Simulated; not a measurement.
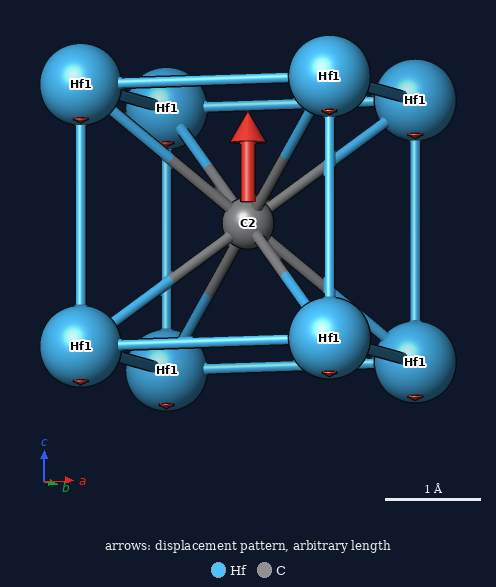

The lowest optical mode of a crystal of HfC (a generated structure) at a fixed volume, space group Pm-3m (No. 221), at the zone centre. The red arrows give the relative displacements of the atoms. A ball-and-stick model of the cell of the calculation, seen from a free direction.

These are results of an electronic-structure code, DFT PBE, scalar-relativistic, plane waves, PAW, not measurements.

Input
```yaml
crystal:
  lattice:
    - [2.7699, 0.0, 0.0]
    - [0.0, 2.7699, 0.0]
    - [0.0, 0.0, 2.7699]
  atoms:
    - { symbol: Hf, position: [0.0, 0.0, 0.0] }
    - { symbol: C, position: [0.5, 0.5, 0.5] }
basis:
  ecutwfc: 420
kpoints:
  mp_grid: { grid: [16, 16, 16] }
hamiltonian:
  xc: pbe
scf:
  occupations: { method: fermi_dirac, width: 0.15 }
output:
  eigenvalues: true
phonons:
  method: dfpt
  eigenvectors: true
```

Command:
```bash
dft run input.yaml --threads 1 --pin off --max-ram 1228MiB --backend cpu --events-out ev --progress --plain --runs-dir out
```

The frequencies depend somewhat on the k-mesh and the smearing.

### Is the structure stable against all modes at this point?

Yes: this softest mode has a real frequency, and so have all others here. That speaks for this wave vector alone: the rest of the zone isn't judged here. This is the T₁u mode (triply degenerate; one member of the set is drawn) at 38.9 meV, the only optical level, infrared-active by symmetry. The C sublattice moves against the Hf sublattice, along c; the kinetic energy is shared as C 94 %, Hf 6 %. In this calculation the crystal has no gap, so free carriers would screen its infrared response.

Run time: the PBE phonon run behind this needed 80 s of wall time on one thread of Arm Neoverse N1, with a peak memory of 0.85 GiB. The host was shared with other jobs. The program was a development build.
